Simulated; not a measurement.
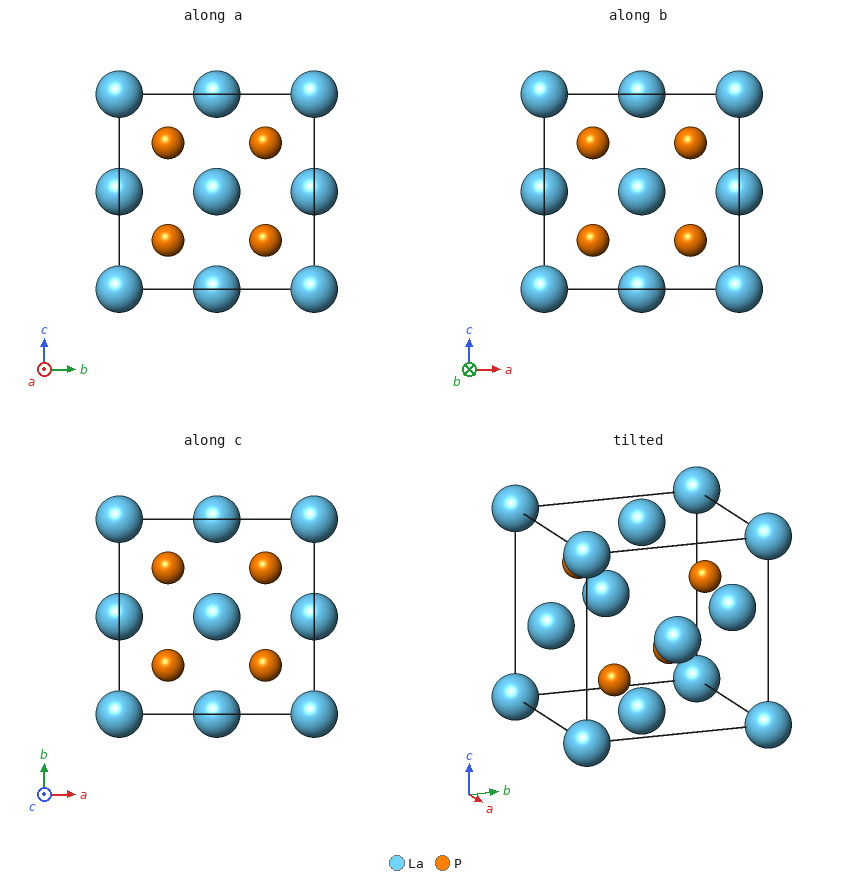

Drawn in the spheres-only manner and seen along the a axis, along the b axis, along the c axis and slightly off an axis. The box is the conventional unit cell; atoms on or close to its faces, edges and corners are drawn wherever they repeat.

Lattice parameters: a = 6.784 Å, b = 6.784 Å, c = 6.784 Å, α = 90.00°, β = 90.00°, γ = 90.00°. Put a along x and b in the xy plane.

### Set out the cell and atoms as a POSCAR file.

```
La P
1.0
     6.784    0.000    0.000
     0.000    6.784    0.000
     0.000    0.000    6.784
La P
4 4
Direct
  0.0000 0.0000 0.0000
  0.0000 0.5000 0.5000
  0.5000 0.0000 0.5000
  0.5000 0.5000 0.0000
  0.2500 0.2500 0.7500
  0.2500 0.7500 0.2500
  0.7500 0.2500 0.2500
  0.7500 0.7500 0.7500
```

The initial geometry was a structure type filled with these elements by a generator (whether the compound takes this form wasn't checked). The cell was then strained or its atoms displaced on purpose. It was run through an electronic-structure code as a DFT input.

The r2SCAN single point behind this (2 atoms in its input) took 2.7 s of wall time on 2 threads of Arm Neoverse V2, with a peak memory of 0.52 GiB. The host was shared, so the time is rough. The program was a development build.
